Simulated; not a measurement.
System: YScO₃, space group P3m1 (No. 156) (cell built by us, not taken from a database).

Input file:
```
crystal:
  lattice:
    - [3.5099017467, -2.8e-09, 0.0]
    - [-1.7549508709, 3.0396640788, 0.0]
    - [0.0, 0.0, 5.6637723902]
  atoms:
    - { symbol: "Y", position: [0.0, 0.0, 0.7713993582] }
    - { symbol: Sc, position: [0.6666666667, 0.3333333333, 0.2678911078] }
    - { symbol: O, position: [0.0, 0.0, 0.3318271887] }
    - { symbol: O, position: [0.6666666667, 0.3333333333, 0.6305370797] }
    - { symbol: O, position: [0.3333333333, 0.6666666667, -0.0016547343] }
kpoints:
  mp_grid: { grid: [6, 6, 4] }
hamiltonian:
  xc: pbesol
scf:
  occupations: { method: fixed }
phonons:
  method: dfpt
  dielectric: true
  qpoints: [[0, 0, 0]]
  rigid_motions: translations
```

Run as:
```bash
dft run input.yaml --threads 4 --pin off --max-ram 6451MiB --backend cpu --events-out ev --progress --plain --runs-dir out
```

Computed with an electronic-structure code: Born effective charges by linear response at the zone centre, in units of the proton charge, Cartesian axes of the given cell; DFT, PBEsol, plane waves, PAW. Level: PBEsol, no spin polarisation.

periodic directions 3; potentials PAW; wave cutoff 420 eV; k mesh 6×6×4.

What does the calculation give for the mean Born effective charge of each atom? The cases: Y; Sc; O 1; O 2; O 3.

The largest in size is that of Y, 3.85 e, and the charges add up to 0.00 e. O 1 is the most anisotropic: its diagonal components run from −2.76 to −1.98 e.

| atom | mean Born effective charge (e) | Born charge xx (e) | Born charge zz (e) |
| --- | --- | --- | --- |
| Y | 3.85 | 3.971 | 3.618 |
| Sc | 3.72 | 3.854 | 3.439 |
| O 1 | −2.50 | −2.758 | −1.978 |
| O 2 | −2.56 | −2.496 | −2.693 |
| O 3 | −2.51 | −2.571 | −2.385 |

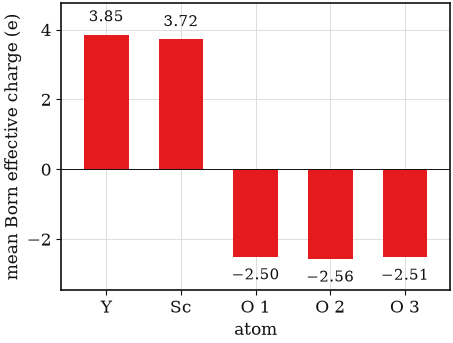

The PBEsol phonon run behind this took 51 s on 4 threads of Arm Neoverse V2, with a peak memory of 0.64 GiB. The host was shared, and the program was a development build.
